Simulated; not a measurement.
# What a change does: band-structure calculation on In4Sb3As

System: In4Sb3As (I-42m, 8 atoms in the cell).
Method of the first run: DFT, PBE, plane waves, PAW, no spin polarisation.

The structure was built on a prototype by a generator; it need not be a known phase. The geometry comes from this level: r2SCAN. Text and figures count atoms from 1; the logs count them from 0 in places.

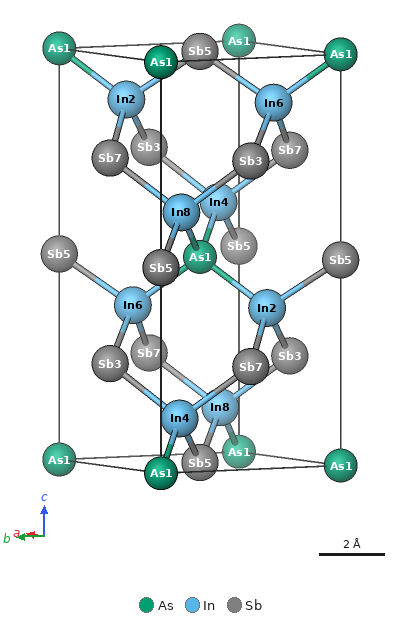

Figure 1. The structure as given in the input (ball-and-stick view of the cell 2 times as large as that of the calculation, set on its symmetry axes, seen at an oblique angle; atoms are numbered from 1 in the order of the input). An atom can appear more than once, as a periodic image. Near neighbours in the periodic cell (some may lie outside the picture): As has 4 In at 2.67 Å; In has 1 As at 2.67 Å and 3 Sb at 2.82 to 2.85 Å; Sb has 4 In at 2.82 to 2.85 Å.

## Input, the first run
```yaml
crystal:
  lattice:
    - [-3.2234245575, 3.2234245575, 6.4383942477]
    - [3.2234245575, -3.2234245575, 6.4383942477]
    - [3.2234245575, 3.2234245575, -6.4383942477]
  atoms:
    - { symbol: As, position: [0.0, 0.0, 0.0] }
    - { symbol: In, position: [0.6407753707, 0.6407753707, 0.5231031642] }
    - { symbol: Sb, position: [0.25, 0.75, 0.5] }
    - { symbol: In, position: [0.8823277936, 0.3592246293, 0.0] }
    - { symbol: Sb, position: [0.5, 0.5, 0.0] }
    - { symbol: In, position: [0.1176722064, 0.1176722064, 0.4768968358] }
    - { symbol: Sb, position: [0.75, 0.25, 0.5] }
    - { symbol: In, position: [0.3592246293, 0.8823277936, 0.0] }
kpoints:
  mp_grid: { grid: [6, 6, 6] }
  band_path:
    path:
      - [0.0, 0.0, 0.0]
      - [0.0, 0.0, 0.5]
      - [0.25, 0.25, 0.25]
      - [0.0, 0.5, 0.0]
      - [0.5, 0.5, -0.5]
      - [0.3126642572, 0.6873357428, -0.3126642572]
      - [-0.3126642572, 0.3126642572, 0.3126642572]
      - [-0.1253285143, 0.1253285143, 0.5]
      - [0.5, 0.5, -0.1253285143]
    npoints: 1
hamiltonian:
  xc: pbe
scf:
  occupations: { method: fermi_dirac, width: 0.02 }
  n_extra_bands: 6
output:
  forces: true
  stress: true
  eigenvalues: true
```

Command:
```bash
dft run input.yaml --threads 2 --pin off --max-ram 3686MiB --backend cpu --events-out ev --progress --plain --runs-dir out
```

Hardware: 2 threads of Arm Neoverse V2, 24 GiB of memory available, shared host.

## Output, shortened to warnings, some set-up lines, iterations and results (the first run)
```
Basis set: ecut = 420 eV, 5253 PW (Γ), exchange–correlation on 108×108×108 points (8 copies of the dense FFT grid, shifted against one another)
Symmetry: 8 space group operations
k-points: 30 of 216 (time reversal used)
Initial density: superposition of atomic densities (neutral atoms: chi_scale 0, normalization atom), corrected by the library's trained network
[...]
SCF iter   1: F=—  HF=-46702.123336 eV  |F-HF|=—  |Δ(HF+E_count)|=         —  Δρ=1.99e-3  dr2=2.51e-2  ethr=1.77e-3  ⟨swp⟩=6.9  Hψ=7473  notcnv=0
SCF iter   2: F=—  HF=-46702.111638 eV  |F-HF|=—  |Δ(HF+E_count)|=   1.17e-2  Δρ=1.00e-3  dr2=5.89e-3  ethr=2.24e-5  ⟨swp⟩=2.3  Hψ=3483  notcnv=0  defer=45
SCF iter   3: F=—  HF=-46702.111331 eV  |F-HF|=—  |Δ(HF+E_count)|=   3.07e-4  Δρ=3.71e-4  dr2=5.62e-4  ethr=5.26e-6  ⟨swp⟩=3.0  Hψ=3030  notcnv=0  defer=45
SCF iter   4: F=—  HF=-46702.111540 eV  |F-HF|=—  |Δ(HF+E_count)|=   2.09e-4  Δρ=1.61e-4  dr2=1.21e-4  ethr=5.02e-7  ⟨swp⟩=3.0  Hψ=3496  notcnv=0  defer=45
SCF iter   5: F=—  HF=-46702.111702 eV  |F-HF|=—  |Δ(HF+E_count)|=   1.62e-4  Δρ=6.51e-5  dr2=1.19e-5  ethr=1.08e-7  ⟨swp⟩=2.0  Hψ=3496  notcnv=0  defer=45
SCF iter   6: F=—  HF=-46702.111702 eV  |F-HF|=—  |Δ(HF+E_count)|=   2.59e-7  Δρ=2.57e-5  dr2=1.68e-6  ethr=1.06e-8  ⟨swp⟩=2.0  Hψ=3487  notcnv=0  defer=45
SCF iter   7: F=-46702.111705 eV  HF=-46702.111705 eV  |F-HF|=2.42e-7  |Δ(HF+E_count)|=   2.74e-6  Δρ=5.66e-6  dr2=8.45e-8  ethr=8.93e-11  ⟨swp⟩=8.5  Hψ=9398  notcnv=0
SCF 1 converged in 7 iterations: F = -46702.111705 eV  dr2 = 8.45e-8
NSCF: frozen V_eff on 9 k-points
SCF converged after 7 iterations
Free energy (F): -46702.111705 eV
Harris-Foulkes:  -46702.111705 eV  (|F-HF|=2.42e-7)
Internal energy: -46702.111333 eV  (E = F + TS)
E sigma→0 (E₀):  -46702.111519 eV
Entropy (-TS):   -0.000372 eV (-0.047 meV/atom)
Fermi energy:    7.095270 eV
--- Per-component energies (eV) ---
  E_band       = -1134.052832
  E_kinetic    = 1696.199176
  E_local      = -13091.252236  (includes V_loc(G=0)·N_el)
  E_nonlocal   = 1886.284230
  E_hartree    = 5805.044221
  E_xc         = -1354.522633
  E_vxc        = -763.664530  (∫ρ·V_xc dr)
  E_paw        = -32184.579638  (= ΣΔE_a)
  E_vpaw       = -2471.690543  (= ΣTr[D̂ρ^β])
  E_aug_tail   = 0.000106  (compensation charges beyond the density's cutoff)
  E_ewald      = -9459.284560
  E_smearing   = -0.000372  (= −TS)
  E_closure    = 0.000000  (closes the sum)
  Σ components = -46702.111705   (vs F -46702.111705, Δ=0.00e0)
--- Forces (eV/Å), atoms counted from 1 ---
  atom   1  As    -0.00000000    -0.00000000     0.00000000
  atom   2  In    -0.00555482    -0.00555482     0.00001010
  atom   3  Sb    -0.00000000     0.00000000     0.00000000
  atom   4  In     0.00555482    -0.00555482    -0.00001010
  atom   5  Sb    -0.00000000    -0.00000000     0.00000000
  atom   6  In     0.00555482     0.00555482     0.00001010
  atom   7  Sb    -0.00000000     0.00000000    -0.00000000
  atom   8  In    -0.00555482     0.00555482    -0.00001010
  max |Σ_I F_I| component: 9.54e-18 eV/Å
--- Stress (GPa, compression-positive) ---
        1.546092       0.000000      -0.000000
        0.000000       1.546092       0.000000
       -0.000000       0.000000       1.545529
  P = ⅓ Tr σ = 1.5459 GPa (15.459 kbar)
```

For the second run the input was changed thus:
```diff
-  mp_grid: { grid: [6, 6, 6] }
+  mp_grid: { grid: [2, 2, 2] }
+basis:
+  ecutwfc: 260
```

Predict how the results change.

The free energy of the second run is 684.6 meV per atom higher, the joint effect of these numerical settings. The pressure goes from 1.55 to 2.57 GPa. The largest force goes from 0.008 to 0.104 eV/Å. The SCF takes 9 iterations against 7. The irreducible k-points go from 30 to 4. The plane waves at Γ go from 5253 to 2541. On the same kind of shared host the second run took about 0.12 times as long.

## Output, shortened to warnings, some set-up lines, iterations and results (the second run)
```
Warning: basis.ecutwfc = 260 eV is below the records' recommended 420 eV, and the density's cutoff is lower with it unless basis.ecutrho_ratio is high enough to keep the records' density cutoff: compare with a run at a higher cutoff
Basis set: ecut = 260 eV, 2541 PW (Γ), exchange–correlation on 90×90×90 points (8 copies of the dense FFT grid, shifted against one another)
Symmetry: 8 space group operations
k-points: 4 of 8
Initial density: superposition of atomic densities (neutral atoms: chi_scale 0, normalization atom), corrected by the library's trained network
[...]
SCF iter   1: F=—  HF=-46696.750164 eV  |F-HF|=—  |Δ(HF+E_count)|=         —  Δρ=1.20e-2  dr2=1.62e-1  ethr=1.77e-3  ⟨swp⟩=6.5  Hψ=895  notcnv=0
SCF iter   2: F=—  HF=-46696.703224 eV  |F-HF|=—  |Δ(HF+E_count)|=   4.69e-2  Δρ=6.90e-3  dr2=9.48e-2  ethr=1.44e-4  ⟨swp⟩=2.8  Hψ=553  notcnv=0  defer=4
SCF iter   3: F=—  HF=-46696.635206 eV  |F-HF|=—  |Δ(HF+E_count)|=   6.80e-2  Δρ=6.76e-4  dr2=1.83e-3  ethr=8.46e-5  ⟨swp⟩=2.5  Hψ=493  notcnv=0  defer=4
SCF iter   4: F=—  HF=-46696.635159 eV  |F-HF|=—  |Δ(HF+E_count)|=   4.70e-5  Δρ=2.97e-4  dr2=7.71e-4  ethr=1.63e-6  ⟨swp⟩=2.0  Hψ=469  notcnv=0  defer=4
SCF iter   5: F=—  HF=-46696.635046 eV  |F-HF|=—  |Δ(HF+E_count)|=   1.13e-4  Δρ=1.78e-4  dr2=2.97e-4  ethr=6.89e-7  ⟨swp⟩=3.0  Hψ=478  notcnv=0  defer=4
SCF iter   6: F=—  HF=-46696.634985 eV  |F-HF|=—  |Δ(HF+E_count)|=   6.08e-5  Δρ=7.98e-5  dr2=4.53e-5  ethr=2.65e-7  ⟨swp⟩=2.0  Hψ=389  notcnv=0  defer=4
SCF iter   7: F=—  HF=-46696.635028 eV  |F-HF|=—  |Δ(HF+E_count)|=   4.22e-5  Δρ=3.16e-5  dr2=6.11e-6  ethr=4.05e-8  ⟨swp⟩=3.2  Hψ=437  notcnv=0  defer=3
SCF iter   8: F=—  HF=-46696.635026 eV  |F-HF|=—  |Δ(HF+E_count)|=   1.24e-6  Δρ=8.13e-6  dr2=2.34e-7  ethr=5.45e-9  ⟨swp⟩=2.0  Hψ=389  notcnv=0  defer=3
SCF iter   9: F=-46696.635026 eV  HF=-46696.635026 eV  |F-HF|=1.10e-8  |Δ(HF+E_count)|=   1.27e-7  Δρ=1.90e-6  dr2=2.30e-8  ethr=8.93e-11  ⟨swp⟩=9.0  Hψ=980  notcnv=0
SCF 1 converged in 9 iterations: F = -46696.635026 eV  dr2 = 2.30e-8
NSCF: frozen V_eff on 9 k-points
SCF converged after 9 iterations
Free energy (F): -46696.635026 eV
Harris-Foulkes:  -46696.635026 eV  (|F-HF|=1.10e-8)
Internal energy: -46696.625507 eV  (E = F + TS)
E sigma→0 (E₀):  -46696.630267 eV
Entropy (-TS):   -0.009519 eV (-1.190 meV/atom)
Fermi energy:    7.131531 eV
--- Per-component energies (eV) ---
  E_band       = -1150.978431
  E_kinetic    = 1733.369972
  E_local      = -13084.014857  (includes V_loc(G=0)·N_el)
  E_nonlocal   = 1859.521939
  E_hartree    = 5796.516519
  E_xc         = -1361.504616
  E_vxc        = -771.713741  (∫ρ·V_xc dr)
  E_paw        = -32181.230688  (= ΣΔE_a)
  E_vpaw       = -2481.173381  (= ΣTr[D̂ρ^β])
  E_aug_tail   = 0.000783  (compensation charges beyond the density's cutoff)
  E_ewald      = -9459.284560
  E_smearing   = -0.009519  (= −TS)
  E_closure    = -0.000000  (closes the sum)
  Σ components = -46696.635026   (vs F -46696.635026, Δ=0.00e0)
--- Forces (eV/Å), atoms counted from 1 ---
  atom   1  As    -0.00000000     0.00000000     0.00000000
  atom   2  In     0.03344304     0.03344304     0.09273663
  atom   3  Sb    -0.00000000     0.00000000     0.00000000
  atom   4  In    -0.03344304     0.03344304    -0.09273663
  atom   5  Sb    -0.00000000     0.00000000    -0.00000000
  atom   6  In    -0.03344304    -0.03344304     0.09273663
  atom   7  Sb    -0.00000000     0.00000000     0.00000000
  atom   8  In     0.03344304    -0.03344304    -0.09273663
  max |Σ_I F_I| component: 6.25e-17 eV/Å
--- Stress (GPa, compression-positive) ---
        2.669945      -0.000000      -0.000000
       -0.000000       2.669945       0.000000
       -0.000000       0.000000       2.366674
  P = ⅓ Tr σ = 2.5689 GPa (25.689 kbar)
```

## The two runs side by side

```tsv
quantity	the first run	the second run
outcome	converged	converged
free energy per atom (eV)	−5837.7640	−5837.0794
energy per atom, smearing taken to zero (eV)	−5837.7639	−5837.0788
gap on the mesh (eV)	0.00	0.00
pressure (GPa)	1.55	2.57
largest force (eV/Å)	0.008	0.104
SCF iterations	7	9
irreducible k-points	30	4
plane waves at Γ	5253	2541
wall time (shared host)	34 s	4 s
```

For the second run: Warnings: the cutoff is below the recommended one. The k-point mesh may be coarse for a cell of this size, so the results may not be converged.
